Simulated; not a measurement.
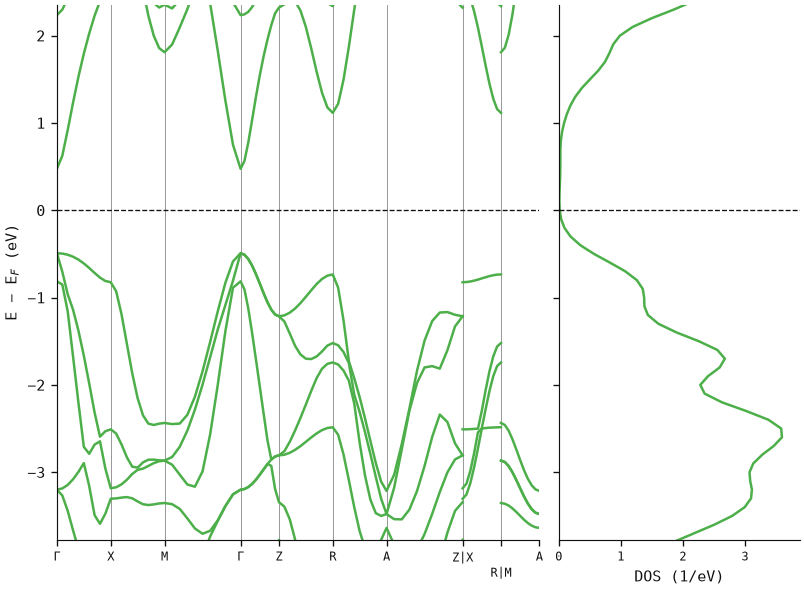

Band structure and density of states. Energies are counted from the Fermi level. The DOS curve is built from the levels of the k mesh with Gaussians 0.55 eV wide, which also blur the band edges; ripples of that width can come from the mesh.

Q: What lattice type does the k path imply?

A: A primitive tetragonal lattice: the path Γ–X–M–Γ–Z–R–A–Z|X–R|M–A runs through the special points of its Brillouin zone.

Input of the run:

```
crystal:
  lattice:
    - [4.0824694025, 0.0, 0.0]
    - [0.0, 4.0824694025, 0.0]
    - [0.0, 0.0, 5.7243019652]
  atoms:
    - { symbol: S, position: [0.0, 0.0, 0.0] }
    - { symbol: Zn, position: [0.0, 0.5, 0.7813421489] }
    - { symbol: Te, position: [0.5, 0.5, 0.5] }
    - { symbol: Zn, position: [0.5, 0.0, 0.2186578511] }
kpoints:
  mp_grid: { grid: [6, 6, 4] }
  band_path:
    path:
      - [[0.0, 0.0, 0.0], [0.0, 0.5, 0.0], [0.5, 0.5, 0.0], [0.0, 0.0, 0.0], [0.0, 0.0, 0.5], [0.0, 0.5, 0.5], [0.5, 0.5, 0.5], [0.0, 0.0, 0.5]]
      - [[0.0, 0.5, 0.0], [0.0, 0.5, 0.5]]
      - [[0.5, 0.5, 0.0], [0.5, 0.5, 0.5]]
    npoints: 10
hamiltonian:
  xc: pbe
scf:
  occupations: { method: fermi_dirac, width: 0.02 }
  n_extra_bands: 5
output:
  forces: true
  stress: true
  eigenvalues: true
```

System: Zn$_{2}$TeS (ordered alloy on zincblende lattice), space group P-4m2 (No. 115), 4 atoms in the cell, relaxed with r2SCAN.

Method: PBE, built-in PAW set, no spin polarisation, no spin-orbit coupling, 6×6×4 k mesh, 420 eV cutoff, Fermi-Dirac smearing of 0.02 eV.

Q: Is there a gap? Give its size, its kind and where the band edges lie.

A: The bands leave a gap. The gap along this path is 0.97 eV and direct: both edges lie at Γ.

Q: What are the direct gaps at R, Γ and M?

A: The direct gaps are 1.85 eV at R, 0.97 eV at Γ and 4.25 eV at M.

Spin-orbit coupling is left out, which matters for Te. LDA, GGA and most meta-GGA functionals understate gaps. The cell was built by a generator and needn't be a form met in nature.

The PBE band structure behind this (4 atoms in its input) took 4.1 s of wall time on 2 threads (processor not recorded). Launch command: `dft run input.yaml --threads 2 --pin off --max-ram 2211MiB --backend cpu --events-out ev --progress --plain --runs-dir out`. The program was a development build.
